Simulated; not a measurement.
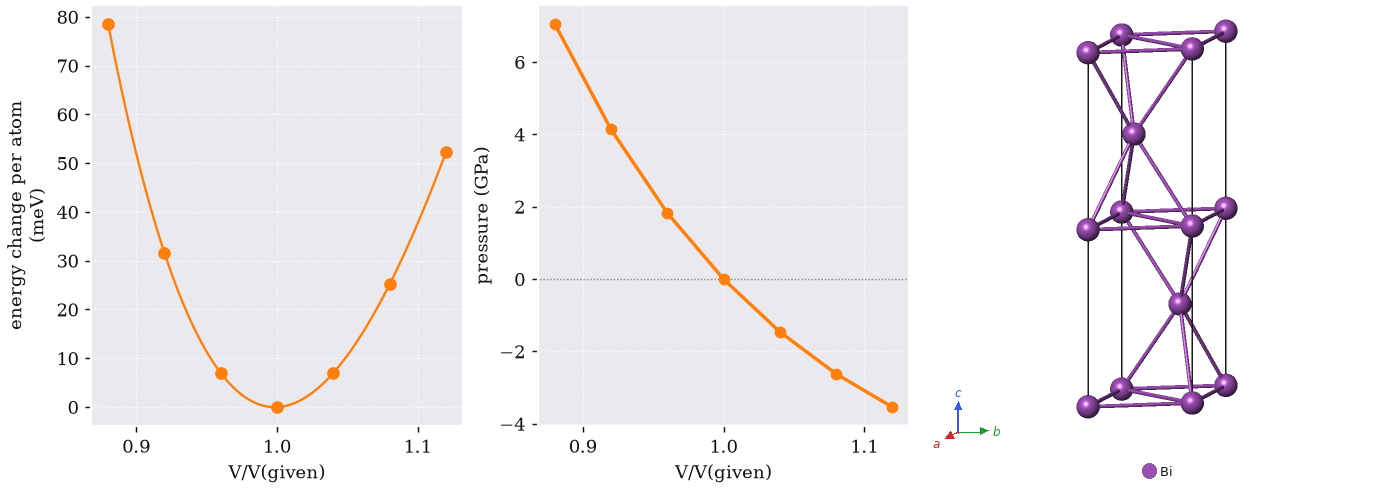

**Figure.** Energy change per atom and pressure against V/V(given) for Bi, space group P6_3/mmc (No. 194). The conventional cell is drawn beside the plot.

V(given) is 34.40 Å³/atom.

A third-order Birch–Murnaghan fit gives V0 = 34.35 Å³/atom, B0 = 40.9 GPa and B′ = 4.7. The energy change per atom is 78.60 meV at V/V(given) 0.88 and 52.20 meV at 1.12; the lowest computed point is at V/V(given) 1.00 (0.00 meV), in a single well. The pressure falls from 7.06 GPa at V/V(given) 0.88 to −3.54 GPa at 1.12, and changes sign near 1.00.

Computed with an electronic-structure code: plane-wave DFT, scalar-relativistic PAW made under PBE with cores redone for the functional, no dispersion; the given relaxed cell is scaled uniformly, energy at zero smearing counts from the unscaled cell, pressure at the given Fermi-Dirac smearing is positive in compression. Level: BLYP, no spin polarisation.

- wave cutoff: 420 eV
- smearing width: 0.1 eV
- k mesh: 11×11×3

The given structure:
```
Bi
1.0
     3.60814    0.00000    0.00000
    -1.80407    3.12474    0.00000
     0.00000    0.00000   12.20568
Bi
4
Direct
  0.00000 0.00000 0.00000
  0.00000 0.00000 0.50000
  0.33333 0.66667 0.25000
  0.66667 0.33333 0.75000
```

Run times: 7 timed runs behind this (BLYP equation of state; inputs of 4 atoms) needed 3.3 to 5.1 s of wall time each (median 4.5 s), on 2 threads of Arm Neoverse V1. The hosts were shared with other jobs. The program was a development build.
